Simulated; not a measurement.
A series of calculations on TiSe₂

### Relaxation

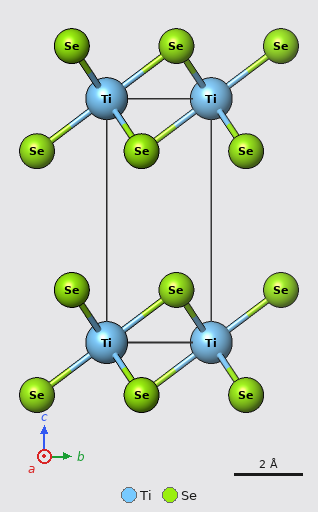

A crystal of TiSe₂ (built on the CdI2 type), before the relaxation. A ball-and-stick model of the cell of the calculation, seen along the a axis.

Case: volume × 1.100.

All numbers below come from DFT PBE, scalar-relativistic, plane waves, PAW.

The input:
```yaml
crystal:
  lattice:
    - [3.5809003219, 0.0, 0.0]
    - [-1.7904501609, 3.1011506472, 0.0]
    - [0.0, 0.0, 7.2337172431]
  atoms:
    - { symbol: Ti, position: [0.0, 0.0, 0.0] }
    - { symbol: Se, position: [0.3333333333, 0.6666666667, 0.2154296446] }
    - { symbol: Se, position: [0.6666666667, 0.3333333333, 0.7845703554] }
basis:
  ecutwfc: 420
  ecutrho_ratio: 4
kpoints:
  mp_grid: { grid: [12, 12, 6] }
hamiltonian:
  xc: pbe
scf:
  occupations: { method: gaussian, width: 0.05 }
output:
  forces: true
  stress: true
  eigenvalues: true
relax:
  f_tol: 0.01
  max_steps: 40
  cell: { stress_tol: 0.1, fix: [volume] }
```

Launched with:
```bash
dft run input.yaml --threads 4 --pin off --max-ram 7168MiB --backend cpu --events-out ev --progress --plain --runs-dir out
```

Q: What does the optimiser find from here?

A: After 4 accepted moves (5 points after the start) the energy has fallen by 4.1 meV per atom. The largest force component goes from 0.28 to 0.00029 eV/Å. Pressure: −1.86 GPa at the start and −0.12 GPa at the end. At 1 point the geometry stayed and the basis and grid were re-selected for the new cell (energy shift of less than 0.05 meV per atom at most each time). The largest moves relative to the cell, 0.043 Å, are those of Se2 and Se3. Se3 goes along +c. Ti stays in place. The drawn cell changes at constant volume: a = b 3.581 → 3.548 Å (−0.9 %), c 7.234 → 7.368 Å (+1.9 %). Some distances before and after: Ti1–Se2 2.589 → 2.565 Å. The space group stays P-3m1 (No. 164).

Step by step:

| step | E − E(0), meV/atom | largest force component, eV/Å | pressure, GPa | note |
| --- | --- | --- | --- | --- |
| 0 | 0.00 | 0.2780 | -1.86 |  |
| 1 | -1.49 | 0.2635 | 0.58 |  |
| 2 | -3.97 | 0.0004 | -0.29 |  |
| 3 | -4.05 | 0.0012 | -0.22 |  |
| 4 | -4.09 | 0.0003 | -0.12 |  |
| 5 | -4.09 | 0.0003 | -0.12 | same geometry, new basis |

The structure at the end:

```xyz
3
Lattice="3.5481 0.0000 0.0000 -1.7741 3.0728 0.0000 0.0000 0.0000 7.3680" Properties=species:S:1:pos:R:3 pbc="T T T"
Ti    0.0000    0.0000    7.3680
Se    0.0000    2.0485    1.5439
Se    1.7741    1.0243    5.8240
```

After the run, drawn alike:

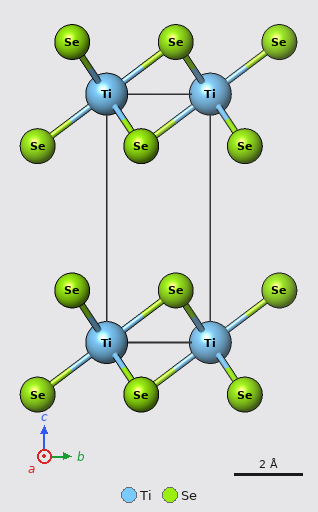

Limits of the set-up: without a dispersion correction the spacing of layers or molecules that only dispersion holds together is unreliable.

### Relaxation

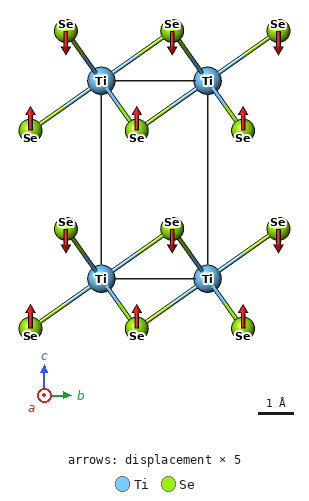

This is a relaxation of solid TiSe2 (built on the CdI2 type). The starting structure is drawn; red arrows show the displacements (the part carried along by the change of the cell is left out), magnified 5 times.

The picture is a ball-and-stick view of the cell of the calculation, seen along the a axis.

Computed with DFT PBE, scalar-relativistic, plane waves, PAW.

Input
```yaml
crystal:
  lattice:
    - [3.6088233171, 0.0, 0.0]
    - [-1.8044116585, 3.1253326703, 0.0]
    - [0.0, 0.0, 5.8217810115]
  atoms:
    - { symbol: Ti, position: [0.0, 0.0, 0.0] }
    - { symbol: Se, position: [0.3333333333, 0.6666666667, 0.252] }
    - { symbol: Se, position: [0.6666666667, 0.3333333333, 0.748] }
basis:
  ecutwfc: 420
  ecutrho_ratio: 4
kpoints:
  mp_grid: { grid: [12, 12, 6] }
hamiltonian:
  xc: pbe
scf:
  occupations: { method: gaussian, width: 0.05 }
output:
  forces: true
  stress: true
  eigenvalues: true
relax:
  f_tol: 0.01
  max_steps: 60
  cell: { stress_tol: 0.04 }
```

Launched with:
```bash
dft run input.yaml --threads 4 --pin off --max-ram 7168MiB --backend cpu --events-out ev --progress --plain --runs-dir out
```

> Describe the change and its energy.

Over 9 accepted moves (11 points after the start) the energy falls by 25.4 meV per atom. Largest force component: 0.4 eV/Å at the start, 0.00088 eV/Å at the end. The pressure goes from 1.64 to 0.00 GPa. The SCF was repeated twice at an unchanged geometry on a basis and grid sized afresh for the cell, which shifted the energy by 0.8 meV per atom at most. The largest moves relative to the cell, 0.15 Å, are those of Se2 and Se3. Se2 goes along −c. Ti stays in place. The volume changes by +11.2 %, with a = b 3.609 → 3.545 Å (−1.8 %), c 5.822 → 6.711 Å (+15.3 %). Near-neighbour distances that change, for instance: Ti1–Se2 2.548 → 2.564 Å. Bond angles that change, for instance: Ti1–Se2–Ti1 90.2° → 87.4°, Se2–Ti1–Se3 89.8° → 92.6°, Se2–Ti1–Se2 90.2° → 87.4°. The space group stays P-3m1 (No. 164).

Limits of the set-up: without a dispersion correction the spacing of layers or molecules that only dispersion holds together is unreliable.

### A change

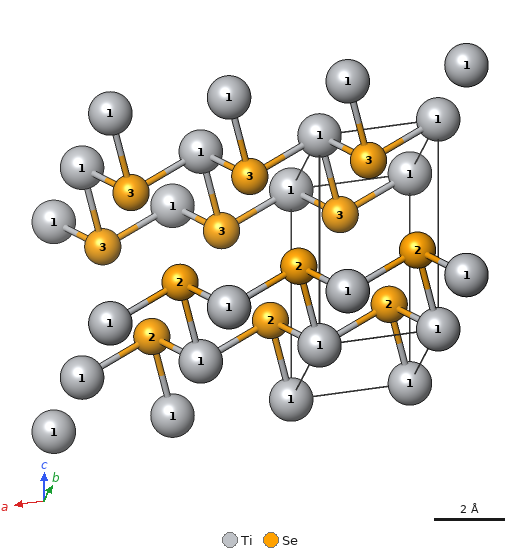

Reference structure: crystalline TiSe2 (built on the CdI2 type). Style: ball-and-stick. Shown: the cell of the calculation, repeated 3 × 2 × 1 with one cell outlined, from a free direction.

Method: DFT PBE, scalar-relativistic, plane waves, PAW. Settings: plane-wave cutoff 420 eV; k-point mesh 12 × 12 × 6; occupations gaussian; smearing width 0.05 eV; no spin polarisation.

Now this is done to it. The volume is changed by +7.0 %. The cell's shape and the atoms are relaxed at that volume.

### What is the effect?

The volume changes by +7.0 %, with a = b 3.545 → 3.548 Å (+0.1 %), c 6.711 → 7.167 Å (+6.8 %). The largest moves relative to the cell, 0.11 Å, are those of Se2 and Se3. Se3 goes along +c. Ti stays in place. The space group stays P-3m1 (No. 164). The energy changes by less than 1 meV per atom.

The changed structure in the same view:

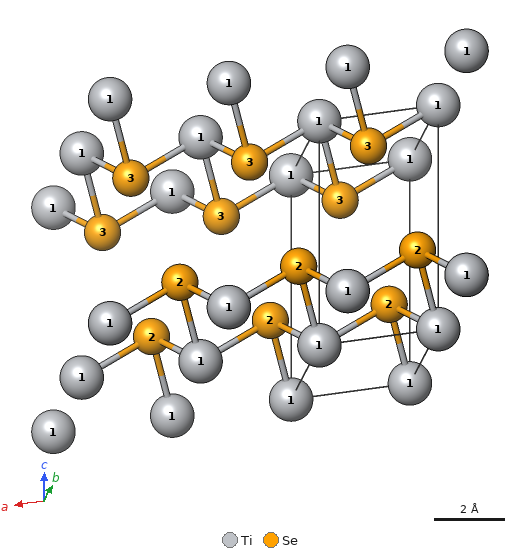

Limits of the set-up: without a dispersion correction the spacing of layers or molecules that only dispersion holds together is unreliable.

### Distortion

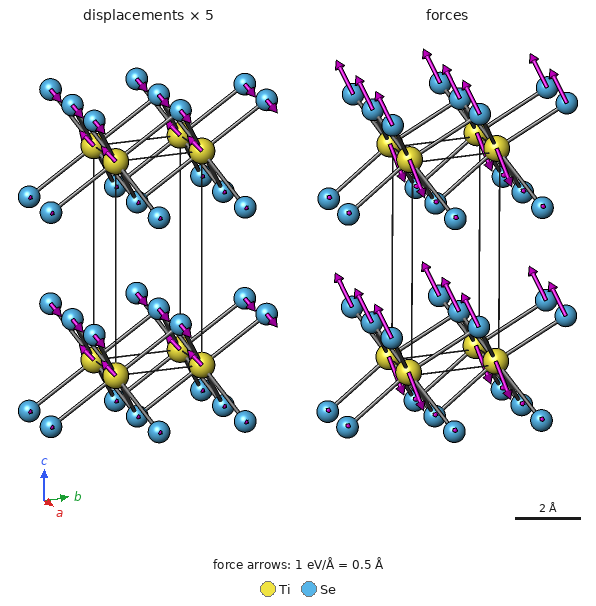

Left: crystalline TiSe₂ (built on the CdI2 type), with purple arrows for the displacements applied to it (without the part that the change of the cell carries along). Right: the displaced structure with the computed forces. Besides, the cell is strained by +1.2 % roughly along b, −0.7 % along [1 −1 3], −2.5 % roughly along [2 1 0] (volume −2.0 %). The picture is a ball-and-stick view of the cell of the calculation, seen slightly off an axis.

Computed with an electronic-structure code, DFT PBE, scalar-relativistic, plane waves, PAW. (plane-wave cutoff 420 eV; k-point mesh 12 × 12 × 6; occupations gaussian; smearing width 0.05 eV; no spin polarisation)

Where do the forces point?

Answer. Atoms are displaced by up to 0.14 Å (root mean square over those that move 0.10 Å) relative to the cell: Ti 0.14 Å along [−2 −2 1]. No relaxation follows. The energy rises by 98.8 meV per atom. The pressure goes from 0.0 to 4.9 GPa. The principal stresses (compression positive) are 11.9 GPa roughly along [3 1 −1], 2.7 GPa along [3 −2 2], none along the third axis. The largest force is 2.6 eV/Å, on the Ti atom, along [2 1 −2]. The forces mostly point back along the displacements (cosine −0.93). Among the bonded contacts that change: Se–Ti 2.564 → 2.278 to 2.662 Å. The space group (tolerance 0.01 Å) goes from P-3m1 (No. 164) to P1 (No. 1).

Limits of the set-up: without a dispersion correction the spacing of layers or molecules that only dispersion holds together is unreliable.
